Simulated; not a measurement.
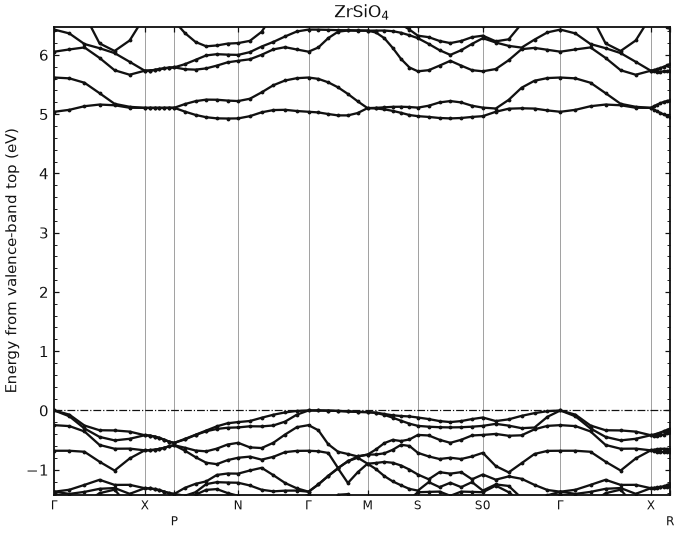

Band structure. Energies are counted from the top of the valence band. The path runs straight from each named point to the next. The path has few k points, so lines between them are rough.

System: ZrSiO4, space group I4_1/a (No. 88), 12 atoms in the cell, a structure borrowed from another compound.

```yaml
crystal:
  lattice:
    - [0.00000, 4.85178, 0.00000]
    - [4.85178, 0.00000, 0.00000]
    - [2.42589, 2.42589, -5.25959]
  atoms:
    - { symbol: Zr, position: [0.50000, 0.50000, 0.00000] }
    - { symbol: Zr, position: [0.25000, 0.75000, 0.50000] }
    - { symbol: O, position: [0.25480, 0.34860, 0.83560] }
    - { symbol: O, position: [0.09860, 0.15960, 0.33560] }
    - { symbol: O, position: [0.90960, 0.81580, 0.83560] }
    - { symbol: O, position: [0.56580, 0.50480, 0.33560] }
    - { symbol: O, position: [0.49520, 0.90140, 0.66440] }
    - { symbol: O, position: [0.65140, 0.09040, 0.16440] }
    - { symbol: O, position: [0.84040, 0.43420, 0.66440] }
    - { symbol: O, position: [0.18420, 0.74520, 0.16440] }
    - { symbol: Si, position: [0.00000, 0.00000, 0.00000] }
    - { symbol: Si, position: [0.75000, 0.25000, 0.50000] }
```

Level of theory: DFT with r2SCAN, PAW plane waves, no spin polarisation, 6×6×6 k mesh, 500 eV cutoff.

Read off the fundamental gap and say whether it is direct.

Answer. The material is gapped. The gap along this path is 4.93 eV and indirect, from the valence-band top at Γ to the conduction-band bottom at N; the smallest direct gap is 4.99 eV, between Γ and M.

What are the direct gaps at R, P and N?

Answer. The direct gaps are 5.26 eV at R, 5.65 eV at P and 5.12 eV at N.

The structure was built from a prototype or by substitution, so it need not be a known phase. The atoms aren't at rest in this cell (largest force 3.0 eV/Å), so the relaxed material can differ. The cell is at −15 GPa in this functional.

Timing: the run behind this (12 atoms in its input) took 2.6 min on one thread (processor not recorded). The program was a development build.
